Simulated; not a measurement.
## What a change does: band-structure calculation on WSe2

System: WSe2 (Cm, 3 atoms in the cell).
Method of run 1: DFT, r2SCAN, plane waves, PAW, no spin polarisation.

The structure was built on a prototype by a generator. The geometry comes from this level: r2scan-rvv10 (a point of a series of strains). Text and figures count atoms from 1; the logs count them from 0 in places.

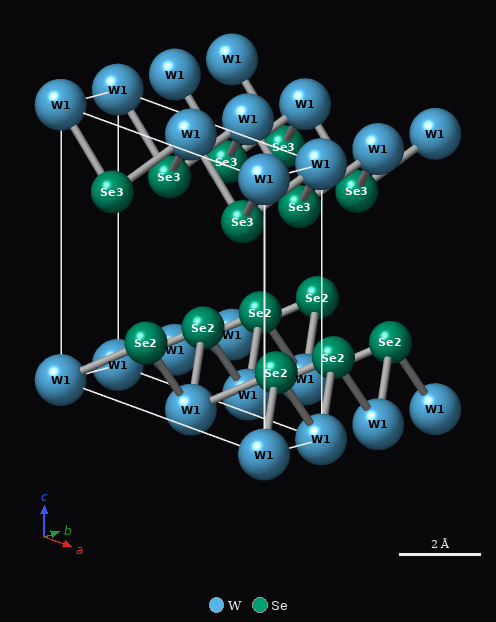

The structure as given in the input (ball-and-stick view of the cell 2 times as large as that of the calculation, set on its symmetry axes, repeated 1 × 3 × 1, seen slightly off an axis; atoms are numbered from 1 in the order of the input).

### Input file, run 1
```yaml
crystal:
  lattice:
    - [1.7468362461, 0.9532479933, 6.5796479432]
    - [-1.7468362461, 0.9532479933, 6.5796479432]
    - [0.0, -1.9064959866, 6.5796479432]
  atoms:
    - { symbol: W, position: [-0.0024491199, -0.0024491199, 0.0048697967] }
    - { symbol: Se, position: [0.4174119195, 0.4174119195, 0.413279796] }
    - { symbol: Se, position: [0.2517038671, 0.2517038671, 0.2485170741] }
kpoints:
  mp_grid: { grid: [10, 10, 10] }
  band_path:
    path:
      - [0.0, 0.0, 0.0]
      - [-0.5, -0.5, -0.5]
      - [-0.5, -0.1806598082, -0.8193401918]
      - [-0.1806598082, 0.1806598082, -0.5]
      - [0.0, 0.0, -0.5]
      - [0.0, 0.3403299041, -0.3403299041]
      - [-0.3403299041, 0.0, -0.6596700959]
      - [-0.5, 0.0, -0.5]
      - [0.0, 0.1701649521, -0.1701649521]
      - [-0.1625938274, 0.1625938274, -0.5]
    npoints: 1
hamiltonian:
  xc: r2scan
scf:
  occupations: { method: fixed }
  n_extra_bands: 4
output:
  forces: true
  stress: true
  eigenvalues: true
```

Hardware: 4 threads of an Arm (aarch64) CPU, shared host.

### Output, shortened to warnings, some set-up lines, iterations and results (run 1)
```
Basis set: ecut = 500 eV, 1685 PW (Γ), FFT grids on a1−a3, a2−a3, a3, exchange–correlation on 100×100×200 points (64 copies of the dense FFT grid, shifted against one another)
Symmetry: 2 space group operations
k-points: 282 of 1000 (time reversal used)
Initial density: superposition of atomic densities (neutral atoms: chi_scale 0, normalization atom), corrected by the library's trained network
[...]
SCF iter   1: F=—  HF=-21355.232465 eV  |F-HF|=—  |Δ(HF+E_count)|=         —  Δρ=5.46e-3  dr2=1.92e-2  dr2_τ=3.85e-2  ethr=1.77e-3  ⟨swp⟩=4.8  Hψ=26646  notcnv=0  defer=539
SCF iter   2: F=—  HF=-21355.286140 eV  |F-HF|=—  |Δ(HF+E_count)|=   5.37e-2  Δρ=3.55e-3  dr2=4.42e-3  dr2_τ=6.45e-4  ethr=4.18e-5  ⟨swp⟩=3.0  Hψ=16544  notcnv=0  defer=563
SCF iter   3: F=—  HF=-21355.289997 eV  |F-HF|=—  |Δ(HF+E_count)|=   3.86e-3  Δρ=1.41e-3  dr2=8.81e-4  dr2_τ=6.21e-5  ethr=9.61e-6  ⟨swp⟩=2.0  Hψ=10152  notcnv=0  defer=564
SCF iter   4: F=—  HF=-21355.290685 eV  |F-HF|=—  |Δ(HF+E_count)|=   6.88e-4  Δρ=2.09e-4  dr2=3.63e-5  dr2_τ=1.84e-6  ethr=1.91e-6  ⟨swp⟩=2.0  Hψ=11562  notcnv=0  defer=564
SCF iter   5: F=—  HF=-21355.290691 eV  |F-HF|=—  |Δ(HF+E_count)|=   5.69e-6  Δρ=9.18e-5  dr2=1.44e-5  dr2_τ=8.88e-7  ethr=7.90e-8  ⟨swp⟩=2.0  Hψ=9611  notcnv=0  defer=162
SCF iter   6: F=—  HF=-21355.290691 eV  |F-HF|=—  |Δ(HF+E_count)|=   5.77e-7  Δρ=3.67e-5  dr2=1.93e-6  dr2_τ=4.93e-8  ethr=3.13e-8  ⟨swp⟩=2.0  Hψ=8390  notcnv=0  defer=132
SCF iter   7: F=-21355.290691 eV  HF=-21355.290691 eV  |F-HF|=2.81e-8  |Δ(HF+E_count)|=   2.90e-7  Δρ=9.71e-6  dr2=8.33e-8  dr2_τ=4.75e-9  ethr=2.17e-10  ⟨swp⟩=7.1  Hψ=38525  …
SCF 1 converged in 7 iterations: F = -21355.290691 eV  dr2 = 8.33e-8
NSCF: frozen V_eff on 10 k-points
SCF converged after 7 iterations
Free energy (F): -21355.290691 eV
Harris-Foulkes:  -21355.290691 eV  (|F-HF|=2.81e-8)
Internal energy: -21355.290691 eV  (E = F + TS)
E sigma→0 (E₀):  -21355.290691 eV
Fermi energy:    11.606505 eV
--- Per-component energies (eV) ---
  E_band       = -943.427589
  E_kinetic    = 687.609476
  E_local      = -6113.460431  (includes V_loc(G=0)·N_el)
  E_nonlocal   = -1188.007640
  E_hartree    = 2919.158666
  E_xc         = -445.314185
  E_vxc        = -470.874336  (∫ρ·V_xc dr)
  E_paw        = -12443.873073  (= ΣΔE_a)
  E_vpaw       = 279.256991  (= ΣTr[D̂ρ^β])
  E_aug_tail   = -0.000469  (compensation charges beyond the density's cutoff)
  E_vtau       = 23.722241  (kinetic-family band-sum trace: ∫τ·v_τ [+ j·A + Jᵃ·Aᵃ] dr)
  E_ewald      = -4767.285545
  E_core_change = -4.117489  (= ΣΔE_core)
  E_smearing   = -0.000000  (= −TS)
  E_closure    = 0.000000  (closes the sum)
  Σ components = -21355.290691   (vs F -21355.290691, Δ=0.00e0)
--- Forces (eV/Å), atoms counted from 1 ---
  atom   1  W      0.00000000     0.00454341     0.00004683
  atom   2  Se     0.00000000    -0.00259524    -0.03665967
  atom   3  Se     0.00000000    -0.00198102     0.03661434
  max |Σ_I F_I| component: 3.29e-5 eV/Å
--- Stress (GPa, compression-positive) ---
       -8.192165       0.000000       0.000000
        0.000000      -1.340972      -0.159341
        0.000000      -0.159341       0.489852
  P = ⅓ Tr σ = -3.0144 GPa (-30.144 kbar)
```

For run 2 the input was changed thus:
```diff
-  xc: r2scan
+  xc: pbe
-  occupations: { method: fixed }
+  occupations: { method: fermi_dirac, width: 0.02 }
```

How does run 2 compare with run 1?

The total energies belong to different methods, so their difference says nothing on which is more stable or more accurate. The gap on the mesh goes from 0.89 to 0.82 eV. The pressure goes from −3.01 to −0.94 GPa. The largest force goes from 0.037 to 0.239 eV/Å. The functional changes from r2SCAN to PBE. The SCF takes 6 iterations against 7. The default cutoff goes from 500 to 420 eV with the change. The plane waves at Γ go from 1685 to 1295.

### Output, shortened to warnings, some set-up lines, iterations and results (run 2)
```
Basis set: ecut = 420 eV, 1295 PW (Γ), FFT grids on a1−a3, a2−a3, a3, exchange–correlation on 48×48×96 points (8 copies of the dense FFT grid, shifted against one another)
Symmetry: 2 space group operations
k-points: 282 of 1000 (time reversal used)
Initial density: superposition of atomic densities (neutral atoms: chi_scale 0, normalization atom), corrected by the library's trained network
[...]
SCF iter   1: F=—  HF=-21324.549276 eV  |F-HF|=—  |Δ(HF+E_count)|=         —  Δρ=4.22e-3  dr2=3.57e-3  ethr=1.77e-3  ⟨swp⟩=6.3  Hψ=31155  notcnv=0
SCF iter   2: F=—  HF=-21324.553484 eV  |F-HF|=—  |Δ(HF+E_count)|=   4.21e-3  Δρ=2.40e-3  dr2=1.02e-3  ethr=7.76e-6  ⟨swp⟩=2.0  Hψ=13960  notcnv=0
SCF iter   3: F=—  HF=-21324.555578 eV  |F-HF|=—  |Δ(HF+E_count)|=   2.09e-3  Δρ=4.02e-4  dr2=1.36e-4  ethr=2.22e-6  ⟨swp⟩=2.0  Hψ=11555  notcnv=0
SCF iter   4: F=—  HF=-21324.555601 eV  |F-HF|=—  |Δ(HF+E_count)|=   2.25e-5  Δρ=8.79e-5  dr2=5.25e-6  ethr=2.96e-7  ⟨swp⟩=2.0  Hψ=9590  notcnv=0
SCF iter   5: F=—  HF=-21324.555607 eV  |F-HF|=—  |Δ(HF+E_count)|=   5.76e-6  Δρ=2.76e-5  dr2=3.92e-7  ethr=1.14e-8  ⟨swp⟩=2.0  Hψ=13295  notcnv=0
SCF iter   6: F=-21324.555608 eV  HF=-21324.555607 eV  |F-HF|=1.07e-7  |Δ(HF+E_count)|=   7.70e-7  Δρ=9.71e-6  dr2=6.22e-8  ethr=2.17e-10  ⟨swp⟩=6.0  Hψ=35315  notcnv=0
SCF 1 converged in 6 iterations: F = -21324.555608 eV  dr2 = 6.22e-8
NSCF: frozen V_eff on 10 k-points
SCF converged after 6 iterations
Free energy (F): -21324.555608 eV
Harris-Foulkes:  -21324.555607 eV  (|F-HF|=1.07e-7)
Internal energy: -21324.555608 eV  (E = F + TS)
E sigma→0 (E₀):  -21324.555608 eV
Fermi energy:    12.152457 eV
--- Per-component energies (eV) ---
  E_band       = -901.173814
  E_kinetic    = 686.741448
  E_local      = -6111.920698  (includes V_loc(G=0)·N_el)
  E_nonlocal   = -1189.634619
  E_hartree    = 2918.475101
  E_xc         = -475.251287
  E_vxc        = -435.071169  (∫ρ·V_xc dr)
  E_paw        = -12385.678754  (= ΣΔE_a)
  E_vpaw       = 311.761616  (= ΣTr[D̂ρ^β])
  E_aug_tail   = -0.001254  (compensation charges beyond the density's cutoff)
  E_ewald      = -4767.285545
  E_smearing   = -0.000000  (= −TS)
  E_closure    = 0.000000  (closes the sum)
  Σ components = -21324.555608   (vs F -21324.555608, Δ=0.00e0)
--- Forces (eV/Å), atoms counted from 1 ---
  atom   1  W      0.00000000    -0.05182524     0.00092654
  atom   2  Se     0.00000000     0.02399101     0.23600787
  atom   3  Se     0.00000000     0.02787654    -0.23693205
  max |Σ_I F_I| component: 4.23e-5 eV/Å
--- Stress (GPa, compression-positive) ---
       -6.254130       0.000000       0.000000
        0.000000       0.173226      -0.143965
        0.000000      -0.143965       3.250297
  P = ⅓ Tr σ = -0.9435 GPa (-9.435 kbar)
```

### The two runs side by side

| quantity | run 1 | run 2 |
| --- | --- | --- |
| outcome | converged | converged |
| free energy per atom (eV) | −7118.4302 | −7108.1852 |
| gap on the mesh (eV) | 0.89 | 0.82 |
| pressure (GPa) | −3.01 | −0.94 |
| largest force (eV/Å) | 0.037 | 0.239 |
| SCF iterations | 7 | 6 |
| irreducible k-points | 282 | 282 |
| plane waves at Γ | 1685 | 1295 |
| wall time (shared host) | 24 s | 9.7 s |

For both runs: Spin–orbit coupling is left out, which matters for W.
